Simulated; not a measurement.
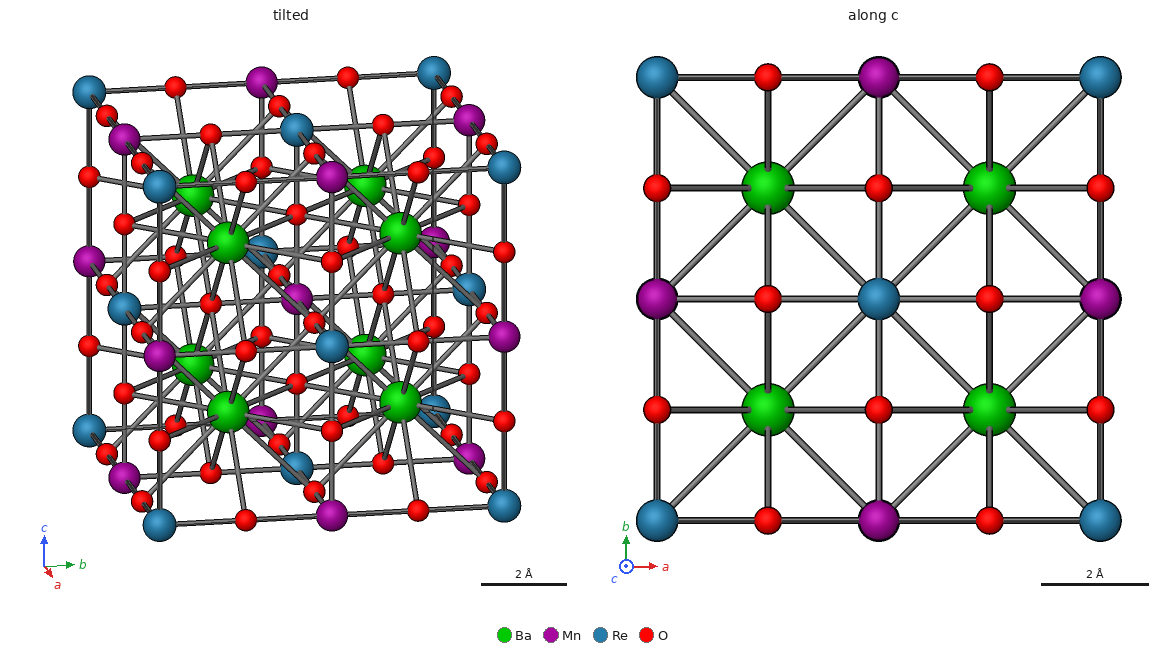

Ball-and-stick drawing of the structure, looking slightly off an axis and along the c axis. The lines enclose the conventional unit cell; boundary atoms appear with their images. Cell: a = 8.33 Å, b = 8.33 Å, c = 8.33 Å, α = 90.00°, β = 90.00°, γ = 90.00°.

The model is a generated cell, made by putting these elements into a known structure type (the compound may or may not exist in this form); its atoms and cell weren't optimised. It was run through an electronic-structure code as a DFT input.

What structure is drawn here?

Answer. The structure is one of Ba₂MnReO₆. It is face-centred cubic, space group Fm-3m (No. 225). The structure is of the kind named double perovskite (elpasolite, K₂NaAlF₆ type). One cell contains 8 Ba, 4 Mn, 4 Re, 24 O, 40 atoms in all. Around each Ba lie twelve O in a cuboctahedral arrangement at about 2.9 Å. Mn is surrounded by six O in an octahedral arrangement at about 2.1 Å. Re is surrounded by six O in an octahedral arrangement at about 2.1 Å. The coordination shell of O holds four Ba, one Mn and one Re in a distorted octahedral arrangement (about 2.9 Å to Ba, 2.1 Å to Mn, 2.1 Å to Re). The bonds build a three-dimensional framework.

Level of theory and settings: DFT, PAW plane waves, PBE, 420 eV cutoff, k-points about 0.19 Å⁻¹ apart, Fermi-Dirac smearing of 0.1 eV, no spin polarisation (a spin-restricted run, not always the ground state).

How large a gap does the method give, if there is one?

Answer. No gap: in this calculation bands cross the Fermi level.

List the Bader charges.

Answer. Ba +1.58 e; Mn +1.52 e; Re +2.22 e; O -1.15 e.

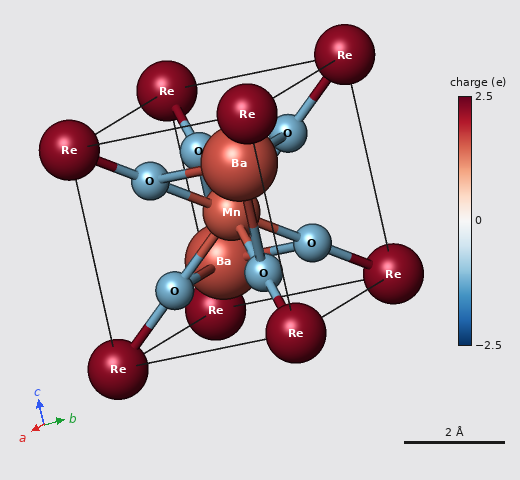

The atoms coloured by those charges. The run's cell of 10 atoms is drawn, so axes and origin can differ from the first picture.

Are forces and stress small enough to call this relaxed?

Answer. No. The largest force is 1.19 eV/Å, on O. The pressure is -18.2 GPa, so the cell would contract.

The run behind this (10 atoms in its input) took 88 s on one thread (processor not recorded). The program was a development build.
